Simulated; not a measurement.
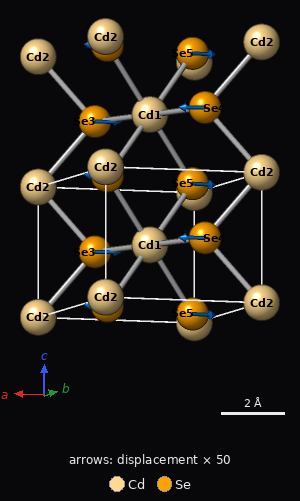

This is a relaxation of crystalline CdSe2 (built on the MgF2-58 type type). The starting structure is drawn; blue arrows show the displacements (the part carried along by the change of the cell is left out), 50 times their true length.

A ball-and-stick model of the cell of the calculation, repeated 1 × 1 × 2 with one cell outlined, seen from a free direction.

These are results of an electronic-structure code, DFT, r2SCAN+rVV10, plane waves, PAW, not measurements. Settings: plane-wave cutoff 500 eV; k-point mesh 4 × 4 × 6; occupations fermi dirac; smearing width 0.03 eV; no spin polarisation; cell and atoms relaxed; force threshold 0.01 eV/Å; at most 120 steps.

Which element moves most?

Selenium: up to 0.018 Å, against 0.000 Å for cadmium.

What did the optimiser do to the structure, and how much energy did it gain?

The largest moves relative to the cell, 0.018 Å, are those of Se atoms. Cd stays in place. The drawn cell changes as follows: a 5.310 → 5.353 Å (+0.8 %), b 6.646 → 6.670 Å (+0.4 %), c unchanged at 4.215 Å; the volume changes by +1.2 %. Among the contacts that change: Cd–Se 2.787 → 2.807 Å, Se–Se 2.379 → 2.369 Å. The space group stays Pnnm (No. 58). After 2 accepted moves (4 points after the start) the energy has fallen by 1.5 meV per atom. Largest force component: 0.18 eV/Å at the start, 0.0017 eV/Å at the end. The pressure goes from 0.64 to −0.01 GPa. The line search rejected the trial step at point 1 of the run, counted from 0. At 1 point the geometry stayed and the basis and grid were re-selected for the new cell (energy shift of 0.1 meV per atom at most each time).

The r2SCAN+rVV10 relaxation behind this (6 atoms in its input) took 2.3 min (wall time) on 2 threads of Arm Neoverse V1, with a peak memory of 1.1 GiB. Launch command: `dft run input.yaml --threads 2 --pin off --max-ram 2211MiB --backend cpu --events-out ev --progress --plain --runs-dir out`. The host was shared, and the program was a development build.
